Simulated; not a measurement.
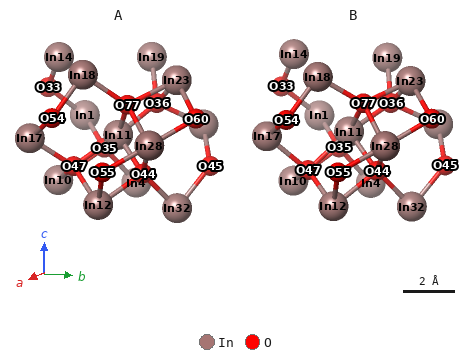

Two geometries of a defect cell of composition In32O46, drawn at one scale. One is the start of a relaxation, the other its converged end. Style: ball-and-stick. Shown: the atoms within 4.2 Å of the atom that moves most (axes of the cell of the calculation (origin shifted)), slightly off an axis.

The calculation used DFT, PBEsol, PAW, plane waves. Settings: plane-wave cutoff 420 eV; k-point mesh 1 × 1 × 1; mesh shifted by (0.25, 0.25, 0.25); no spin polarisation; atoms relaxed in a fixed cell; force threshold 0.03 eV/Å; at most 80 steps.

> Which one is relaxed?

Structure A is the relaxed one. The largest moves, 0.22 Å, are those of In atoms. Largest moves by element: In 0.22 Å, O 0.16 Å. The cell stays as it was. Among the contacts that change: In–O 2.128 → 2.214 Å, In–O 2.177 → 2.261 Å, In–O 2.172 → 2.104 Å, In–O 2.273 → 2.213 Å. Bond angles that change, for instance: In–O–In 99.5° → 114.6°, O–In–O 99.3° → 106.7°, In–O–In 101.6° → 109.0°. Over 5 geometry steps the energy falls by 0.927 eV per cell of the calculation. Largest force component: 1.2 eV/Å at the start, 0.011 eV/Å at the end. Cost: 5.9 s on 1 × NVIDIA GB200 with 8 threads of Arm Neoverse-V2, peak memory 1.9 GiB.
